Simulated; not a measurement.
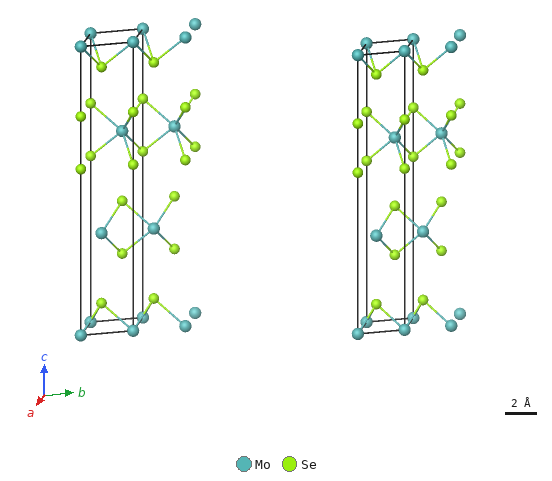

Two geometries of solid MoSe$_{2}$ (built on the 3R (MoS2) bulk type), drawn at one scale. One is the start of a relaxation, the other its converged end. The picture is a ball-and-stick view of the conventional cell (3 times the calculation's cell), repeated 1 × 2 × 1 with one cell outlined, seen slightly off an axis. Lengths and directions refer to the drawn axes.

All numbers below come from DFT, PBE-D3(BJ), plane waves, PAW. Set-up: plane-wave cutoff 420 eV; k-point mesh 8 × 8 × 8; occupations fermi dirac; smearing width 0.02 eV; no spin polarisation; cell and atoms relaxed; force threshold 0.005 eV/Å.

Which one is relaxed?

Answer. The right one is the relaxed one. The largest moves relative to the cell, 0.062 Å, are those of Se atoms. By element the largest moves are Se 0.062 Å, Mo 0.001 Å. Cell: a = b 3.676 → 3.283 Å (−10.7 %), c 19.677 → 18.995 Å (−3.5 %). Volume −23.0 %. Near-neighbour distances that change, for instance: Se–Se 3.676 → 3.283 Å, Mo–Se 2.779 → 2.527 Å. Among the angles between lasting bonds that change: Se–Mo–Se 80.4° → 82.8°. The space group stays R3m (No. 160). The energy falls by 486 meV per atom in 5 accepted moves (6 points after the start). The largest force component goes from 2.5 to 0.0019 eV/Å. Pressure: −20.53 GPa at the start and 0.00 GPa at the end. The SCF was repeated once at an unchanged geometry on a basis and grid sized afresh for the cell, which shifted the energy by 0.6 meV per atom at most.

Time and hardware: the PBE-D3(BJ) relaxation behind this (3 atoms in its input) took 33 s of wall time on 2 threads of Intel Xeon Platinum 8375C (Ice Lake). The command was `dft run input.yaml --threads 2 --pin off --max-ram 2211MiB --backend cpu --events-out ev --progress --plain --runs-dir out`. The host was shared, and the program was a development build.
